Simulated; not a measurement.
Single-point calculation, with input and output: BP

System: BP (4 atoms in the cell).
Method: DFT PBE, scalar-relativistic, plane waves, PAW, no spin polarisation.

The structure was built on a prototype by a generator; it need not be a known phase. Figures and captions count atoms from 1; the log counts them from 0 in places.

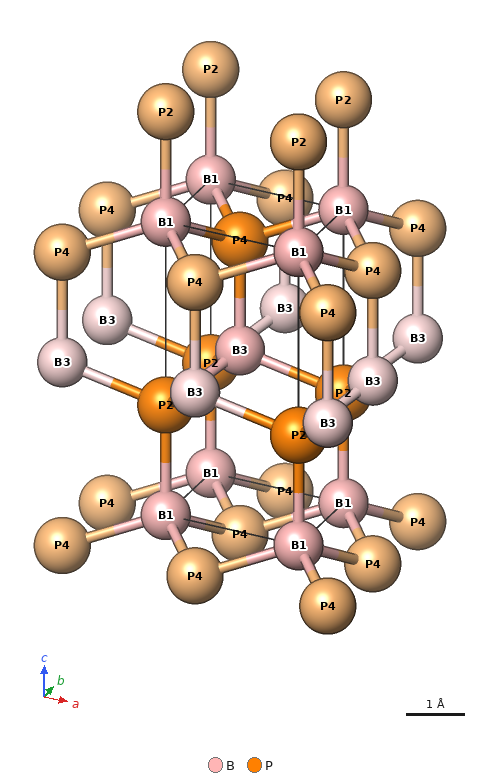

**Figure 1.** The input geometry (ball-and-stick view of the cell of the calculation, seen slightly off an axis; neighbours outside the cell are drawn fainter; atoms are numbered from 1 in the order of the input). Near neighbours in the crystal (not all of them lie inside the picture): B has 4 P at 1.97 Å; P has 4 B at 1.97 Å.

### Input file
```yaml
crystal:
  lattice:
    - [3.208851, 0.0, 0.0]
    - [-1.604425, 2.778946, 0.0]
    - [0.0, 0.0, 5.240031]
  atoms:
    - { symbol: B, position: [0.0, 0.0, 0.0] }
    - { symbol: P, position: [0.0, 0.0, 0.375] }
    - { symbol: B, position: [0.33333333, 0.66666667, 0.5] }
    - { symbol: P, position: [0.33333333, 0.66666667, 0.875] }
basis:
  ecutwfc: 420
kpoints:
  mp_grid: { grid: [6, 6, 4] }
hamiltonian:
  xc: pbe
scf:
  occupations: { method: gaussian, width: 0.1 }
output:
  forces: true
  stress: true
  eigenvalues: true
```

Launch command:
```bash
dft run input.yaml --threads 1 --pin off --max-ram 2560MiB --backend cpu --events-out ev --progress --plain --runs-dir out
```

### Output
```
Engine: dft, x86_64-unknown-linux-gnu
Pseudopotentials: kind: paw
Pseudopotential: B, paw, valence charge 3, recommended cutoff 420 eV (normal), B.paw
Pseudopotential: P, paw, valence charge 5, recommended cutoff 420 eV (normal), P.paw
Functional definition: PBE
  parameter kappa = 0.804
  parameter beta = 0.06672455060314922
  exchange = pbe_x(kappa = kappa, mu = beta*pi^2/3)
  correlation = pbe_c(beta = beta)
Crystal: 4 atoms, lattice volume = 46.727 Å³
Basis set: ecut = 420 eV, 941 PW (Γ), exchange–correlation on 48×48×72 points (8 copies of the dense FFT grid, shifted against one another)
Bands: 12, of which v1, the nominal top of the filled ones, is band 8 counted from 1 (7 counted from 0)
Symmetry: 12 space group operations
Space group: P63mc (ITA 186), of the structure as read, at distance tolerance 3.6e-5 Å
k-points: 21 of 144 (time reversal used)
Non-local potential: B, projectors of the file, l = 0: 2, l = 1: 2, l = 2: 1
Non-local potential: P, projectors of the file, l = 0: 2, l = 1: 2, l = 2: 2
PAW form: soft (Blöchl's): semilocal exchange-correlation on the pseudo side does not see the compensation charge
PAW one-centre angular grid: B, 110 points (default); XC on 64 Gauss nodes
PAW one-centre angular grid: P, 110 points (default); XC on 64 Gauss nodes
Initial density: superposition of atomic densities (neutral atoms: chi_scale 0, normalization atom), corrected by the library's trained network
Initial wavefunctions: pseudopotential atomic-orbital guess
Functional: x = pbe(κ = 0.804, μ = 0.2195149727645171), c = pbe(β = 0.06672455060314922)
SCF iter   1: F=—  HF=-1824.819591 eV  |F-HF|=—  |Δ(HF+E_count)|=         —  Δρ=1.64e-3  dr2=6.54e-4  ethr=1.77e-3  ⟨swp⟩=6.0  Hψ=1785  notcnv=0
preconditioner: auto → none  [insulator: Δε(μ)=1.085 eV  Ē_g=10.738 eV  σ=0.100 eV  W_gap=1.00  n_scr=8 (ndim 8)  ℏωp=21.7 eV  f_vac=0.000  D(μ)=0.00/eV (n_scr^D=0)  ε∞_Penn≈5.1]
SCF iter   2: F=—  HF=-1824.820164 eV  |F-HF|=—  |Δ(HF+E_count)|=   5.73e-4  Δρ=8.06e-4  dr2=1.70e-4  ethr=4.09e-6  ⟨swp⟩=2.4  Hψ=585  notcnv=0
SCF iter   3: F=—  HF=-1824.820198 eV  |F-HF|=—  |Δ(HF+E_count)|=   3.46e-5  Δρ=3.11e-4  dr2=2.16e-5  ethr=1.06e-6  ⟨swp⟩=2.5  Hψ=407  notcnv=0
SCF iter   4: F=—  HF=-1824.820209 eV  |F-HF|=—  |Δ(HF+E_count)|=   1.05e-5  Δρ=6.81e-5  dr2=1.94e-6  ethr=1.35e-7  ⟨swp⟩=2.0  Hψ=401  notcnv=0
iter 5 did not close the SCF: its close was put off for the readings that it lacked (scf_convergence_deferred on its scf_iter line)
SCF iter   5: F=-1824.820209 eV  HF=-1824.820209 eV  |F-HF|=6.36e-9  |Δ(HF+E_count)|=   6.19e-8  Δρ=5.47e-6  dr2=6.54e-9  ethr=1.21e-8  ⟨swp⟩=2.6  Hψ=431  notcnv=0
SCF iter   6: F=-1824.820209 eV  HF=-1824.820209 eV  |F-HF|=5.16e-11  |Δ(HF+E_count)|=   9.88e-9  Δρ=4.00e-7  dr2=4.79e-11  ethr=4.09e-11  ⟨swp⟩=3.4  Hψ=1247  notcnv=0
SCF 1 converged in 6 iterations: F = -1824.820209 eV  dr2 = 4.79e-11
  greatest PAW one-centre occupation: 0.774 electrons in one spin orbital (limit 2), on the P atom at site 3 (counted from 0), in its partial waves of l = 0
SCF converged after 6 iterations
Free energy (F): -1824.820209 eV
Harris-Foulkes:  -1824.820209 eV  (|F-HF|=5.16e-11)
Internal energy: -1824.820209 eV  (E = F + TS)
E sigma→0 (E₀):  -1824.820209 eV
Fermi energy:    10.099176 eV
--- Per-component energies (eV) ---
  E_band       = 44.459251
  E_kinetic    = 243.560269
  E_local      = -137.377265  (includes V_loc(G=0)·N_el)
  E_nonlocal   = 90.002219
  E_hartree    = 34.897866
  E_xc         = -189.749878
  E_vxc        = -201.107585  (∫ρ·V_xc dr)
  E_paw        = -1295.925417  (= ΣΔE_a)
  E_vpaw       = -20.414088  (= ΣTr[D̂ρ^β])
  E_aug_tail   = 0.000001  (compensation charges beyond the density's cutoff)
  E_ewald      = -570.228004
  E_smearing   = -0.000000  (= −TS)
  E_closure    = 0.000000  (closes the sum)
  Σ components = -1824.820209   (vs F -1824.820209, Δ=0.00e0)
--- Forces (eV/Å), atoms counted from 1 ---
  atom   1  B      0.00000000    -0.00000000    -0.05770928
  atom   2  P      0.00000000    -0.00000000     0.05770863
  atom   3  B      0.00000000     0.00000000    -0.05770928
  atom   4  P      0.00000000     0.00000000     0.05770863
  max |Σ_I F_I| component: 1.30e-6 eV/Å
--- Stress (GPa, compression-positive) ---
       -0.888961      -0.000000      -0.000000
       -0.000000      -0.888961       0.000000
       -0.000000       0.000000       5.594442
  P = ⅓ Tr σ = 1.2722 GPa (12.722 kbar)
--- Band table (eV; the first three rows and the last of 21) ---
  k-point 0: bands = ["-6.2050", "-2.8441", "0.2250", "7.3390", "7.3390", "9.1968", "9.5602", "9.5602", "12.1987", "12.1987", "12.5173", "13.0449"]
  k-point 1: bands = ["-5.9223", "-3.8184", "1.7100", "7.4315", "7.5653", "7.5653", "9.0568", "9.0568", "12.6732", "12.6732", "12.6769", "13.3582"]
  k-point 2: bands = ["-5.0924", "-5.0924", "4.4558", "4.4558", "8.2002", "8.2002", "8.2002", "8.2002", "13.0837", "13.0837", "13.6507", "13.6507"]
  k-point 20: bands = ["-1.6133", "-1.6133", "0.8413", "0.8413", "3.1275", "3.1275", "6.8004", "6.8004", "12.8320", "12.8320", "14.5946", "14.5946"]
```

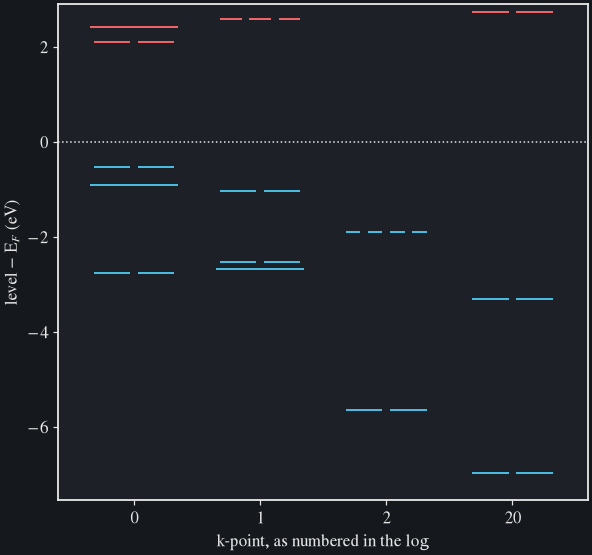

**Figure 2.** Kohn–Sham levels near the Fermi level (dotted) at the few k-points that the log prints; levels within 0.02 eV of each other stand side by side. Among these points the highest filled and lowest empty levels are 2.64 eV apart; the gap on the full mesh, 1.09 eV, has an edge at a point that isn't printed.

### Summary

```csv
quantity,value
outcome,converged
space group (tolerance 0.01 Å),P6₃mc (186)
electrons treated,16
free energy,−1824.8202 eV
Fermi energy,10.099 eV
gap on the k-point mesh,1.09 eV
pressure,1.27 GPa
largest force (length of the vector),0.058 eV/Å
hardware,"1 thread of Intel Xeon @ 2.50GHz (Skylake/Cascade Lake), 189 GiB of memory available, shared host"
wall time,4.4 s
peak memory,0.31 GiB
```
